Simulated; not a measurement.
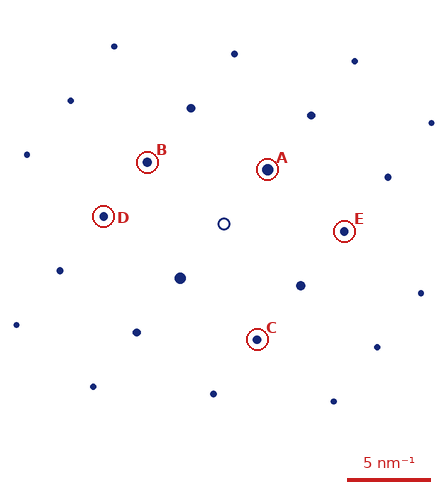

Kinematic zone-axis pattern, calculated for 200 keV electrons with B = 0.3 Å². The zone axis points towards the electron source and the pattern is seen from the source side.

The sample is Ga, space group Im-3m (No. 229), a = 3.373 Å. Structure: the input geometry of an electronic-structure calculation (not necessarily at equilibrium); the starting structure was generated, so it need not be a known form of this composition.

```tsv
atom	site	symmetry	x	y	z
Ga	2a	m-3m	0.0000	0.0000	0.0000
```

Spot A is indexed -1 1 0 and spot B 0 0 2.

What are the indices of the remaining marked spots?

C = −A − B = 1 -1 -2 (d = 1.377 Å). D = −A + B = 1 -1 2 (d = 1.377 Å). E = A − B = -1 1 -2 (d = 1.377 Å).

Which zone axis is this?

The cross product of A and B is parallel to [110]; every spot obeys hu + kv + lw = 0.

The PBE single point behind this took 9.4 s on 2 threads (processor not recorded). The program was a development build.
